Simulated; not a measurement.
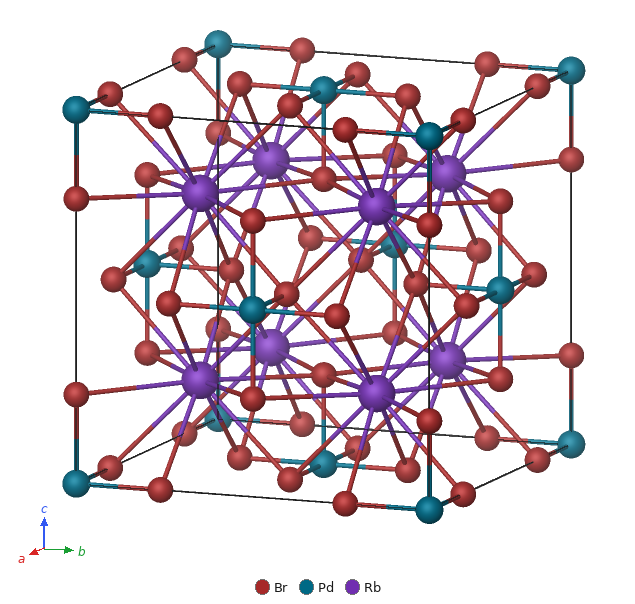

Drawn in the ball-and-stick manner and seen slightly off an axis. Atoms at the boundary of the conventional unit cell (the box) are drawn once for each face, edge or corner they touch. Cell: a = 10.39 Å, b = 10.39 Å, c = 10.39 Å, α = 90.00°, β = 90.00°, γ = 90.00°.

The model is a generated cell, made by putting these elements into a known structure type (the compound may or may not exist in this form); its atoms and cell weren't optimised. It was the input of a calculation with the program.

> Give a description of the structure.

The formula is Rb₂PdBr₆. The atoms follow space group Fm-3m (No. 225); the Bravais lattice is face-centred cubic. Counting shared atoms by their share gives 8 Rb, 4 Pd, 24 Br, or 36 atoms. Each Br atom is coordinated by four Rb and one Pd in a distorted square pyramidal arrangement (about 3.7 Å to Rb, 2.5 Å to Pd). Each Pd has six Br in an octahedral arrangement at about 2.5 Å. Rb is linked to twelve Br in a cuboctahedral arrangement at about 3.7 Å. With all bonds counted the structure is a three-dimensional framework. Leaving out the bonds to Rb, what remains is separate PdBr6 groups.

Setup: unnamed code, DFT, PAW plane waves, r2SCAN; E_cut = 500 eV, k-points about 0.21 Å⁻¹ apart, Gaussian smearing of 0.015 eV, no spin polarisation.

> Classify it as metallic or gapped, with the value.

A semiconductor at this level, with a gap of 0.82 eV on the k-mesh.

> Give the Bader charge of each element.

Rb +0.87 e; Pd +0.72 e; Br -0.41 e.

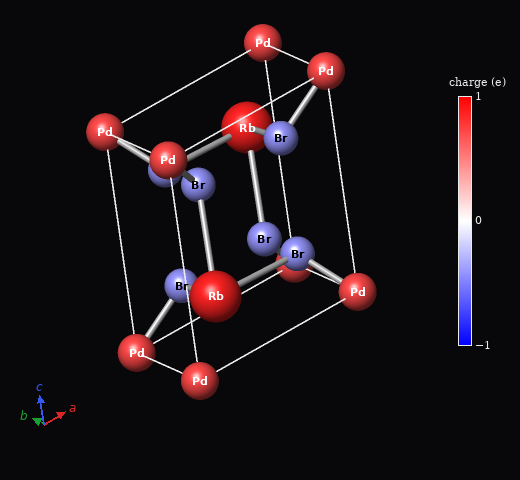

The atoms coloured by those charges. The run's cell of 9 atoms is drawn, so axes and origin can differ from the first picture.

> Does the calculation find this structure at rest?

No. The largest force is 0.16 eV/Å, on Br. The pressure is 0.8 GPa, so the cell would expand.

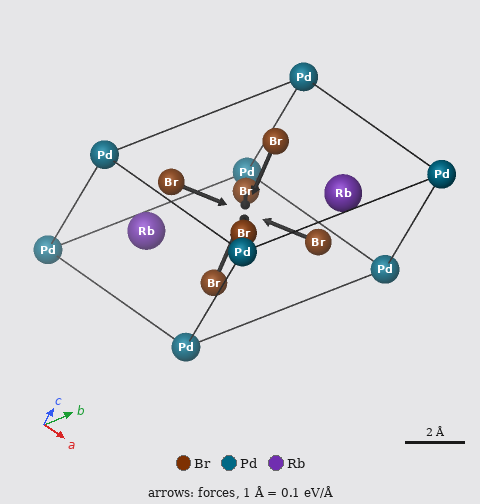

The forces as arrows. The run's cell of 9 atoms is drawn, so axes and origin can differ from the first picture.

Run time: the run behind this (9 atoms in its input) took 73 s of wall time on one thread (processor not recorded). The program was a development build.
